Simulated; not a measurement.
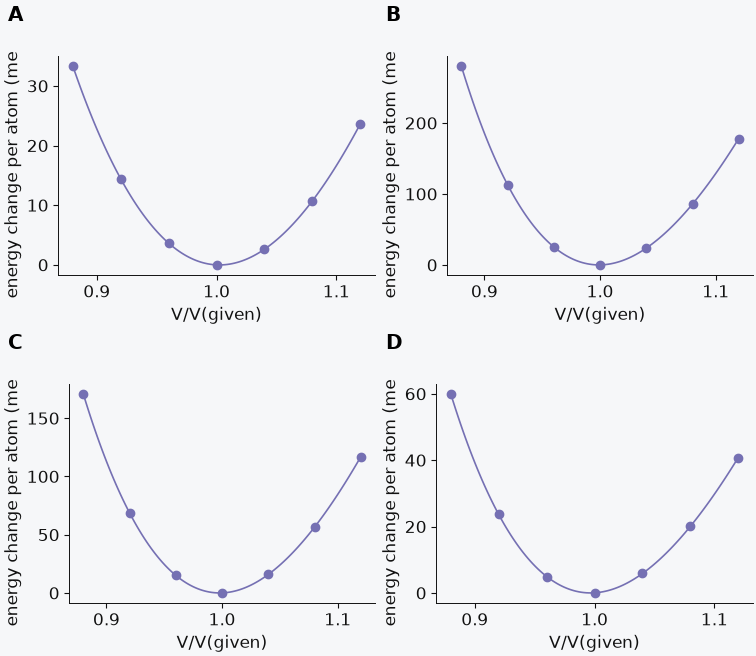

Each panel shows the energy change per atom against V/V(given) for one of these solids: Fe, P6/mmm (No. 191), 10.1 Å³/atom; Ga, Fd-3m (No. 227), 24.1 Å³/atom; Ir, Im-3m (No. 229), 14.7 Å³/atom; Sr, P6/mmm (No. 191), 57.3 Å³/atom.

How it was computed, with an electronic-structure code: plane-wave DFT, scalar-relativistic PAW made under PBE with cores redone for the functional, no dispersion; the given relaxed cell is scaled uniformly, energy at zero smearing counts from the unscaled cell, pressure at the given Fermi-Dirac smearing is positive in compression. Level: r2SCAN, no spin polarisation.

Match the panels to the solids.

A is Sr (energy change per atom from 0.00 meV to 33.33 meV, V0 57.4 Å³/atom, B0 10.9 GPa); B is Ir (energy change per atom from 0 meV to 280 meV, V0 14.71 Å³/atom, B0 333 GPa); C is Fe (energy change per atom from 0 meV to 171 meV, V0 10.05 Å³/atom, B0 309 GPa); D is Ga (energy change per atom from 0.00 meV to 59.90 meV, V0 24.02 Å³/atom, B0 45.2 GPa).

For Fe, limits of the calculation: held non-magnetic: a magnetic state may lie lower.

Time and hardware: 28 timed runs behind this (r2SCAN equation of state) took 5.1 to 40 s of wall time each (median 16 s), on one thread of Intel Xeon Platinum 8259CL (Skylake/Cascade Lake). The hosts were shared with other jobs. The program was a development build.
